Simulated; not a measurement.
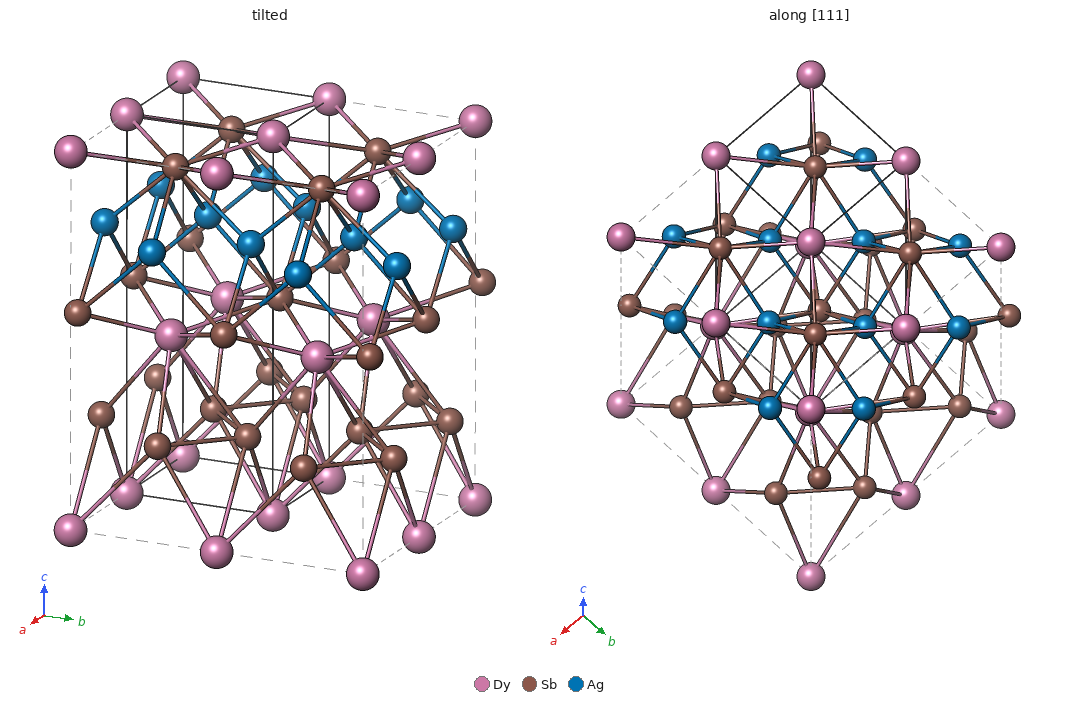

We look at a ball-and-stick model of the crystal slightly off an axis and along [111]. Solid lines give the unit cell, repeated here 2×2×1 times. Cell: a = 4.292 Å, b = 4.346 Å, c = 10.866 Å, α = 92.86°, β = 90.12°, γ = 90.39°.

- Chemical formula DyAgSb₂.
- Space group: P1, with no symmetry beyond the lattice.
- Content of the cell: 2 Dy, 2 Ag, 4 Sb (Z = 2).

The model is a known structure type with the cell strained and the atoms shaken on purpose; its atoms and cell weren't optimised. It was set up as input for a calculation with the program.

Time and hardware: the run behind this (8 atoms in its input) lasted 11 min of wall time on 2 threads (processor not recorded). The program was a development build.
